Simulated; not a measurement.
## Electronic structure of CuO in real space

```cif
data_structure
_symmetry_space_group_name_H-M 'P 1'
_symmetry_Int_Tables_number 1
_cell_length_a 3.1795
_cell_length_b 3.1795
_cell_length_c 4.4315
_cell_angle_alpha 90.000
_cell_angle_beta 90.000
_cell_angle_gamma 120.000
_cell_volume 38.80
loop_
_atom_site_label
_atom_site_type_symbol
_atom_site_fract_x
_atom_site_fract_y
_atom_site_fract_z
_atom_site_occupancy
Cu1 Cu 0.00000 0.00000 0.00000 1
Cu2 Cu 0.00000 0.00000 0.50000 1
O1 O 0.33333 0.66667 0.25000 1
O2 O 0.66667 0.33333 0.75000 1
```

Space group P6₃/mmc; a generated structure, not necessarily the stable one; built by placing these elements on a known structure type.

These are results of Kohn-Sham DFT of a periodic cell, PBE0 form with a typed share of exact exchange, built-in PAW, not measurements.

In a PAW calculation such maps are meaningful between the atoms, not at the nuclei.

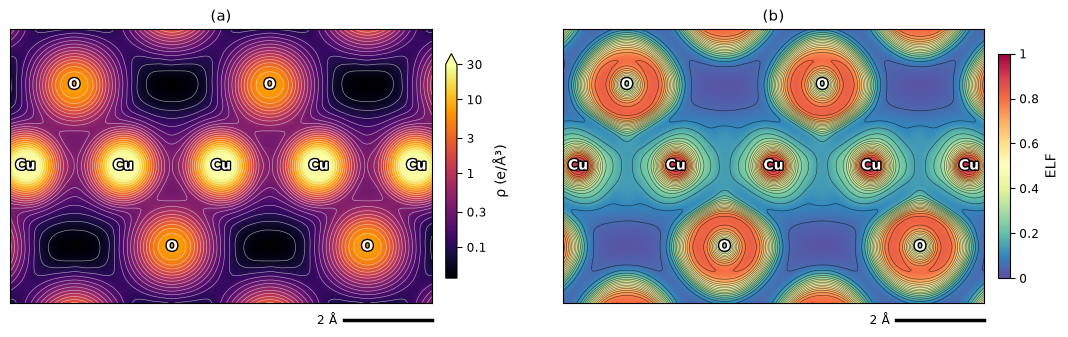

Figure 1. (a) valence charge density (pseudo); (b) ELF on the (110) plane of the conventional cell.

Q: What does the map show?

A: The section cuts through Cu and O sites.
Cu–O (2.14 Å): ρ is about 0.42 e/Å³ halfway; the ELF peaks at about 0.80 in the valence shell of O, 0.6 Å from its nucleus, and is about 0.15 at the midpoint; no localised pair shows between them.
Cu–Cu (2.22 Å): ρ is about 0.39 e/Å³ halfway; the ELF is about 0.15 at the midpoint; no shared electron pair shows on this line.
Between the atoms the lowest density in this plane is 0.04 e/Å³.
The features right at Cu lie inside the PAW spheres, where the map follows smoothed inner orbitals and isn't to be read closely.

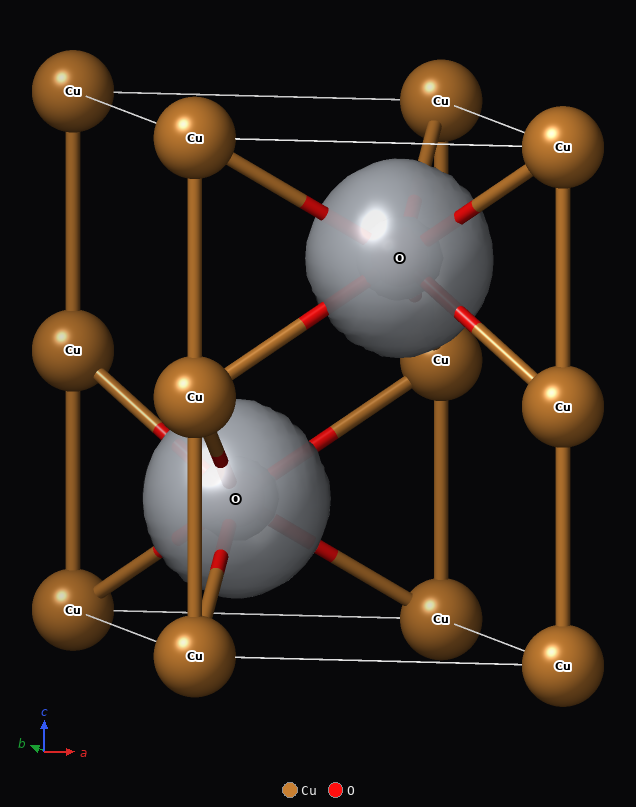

Figure 2. Isosurface of the ELF at 0.7 (grey), seen slightly off an axis. Only the valence region is drawn (cores and ρ < 0.01 e/Å³ removed). Sticks mark near contacts.

Q: Where are the electrons localised?

A: At this value the surface marks out two regions wrapped around O (the valence shell of each), counted in one cell of 4 atoms. Any copies at cell faces, edges or corners count once.

Q: Metal or insulator at this level of theory?

A: It has no gap at the Fermi level in this calculation; for some compounds with open d or f shells that is a failure of the functional, or of the magnetic order tried, and not a property.

Timing: the run behind this (4 atoms in its input) needed 22 s (wall time) on 2 threads of Arm Neoverse V1, with a peak memory of 1.1 GiB. The command was `dft run input.yaml --threads 2 --pin off --max-ram 5632MiB --backend cpu --events-out ev --progress --plain --runs-dir out`. The host was shared, and the program was a development build.
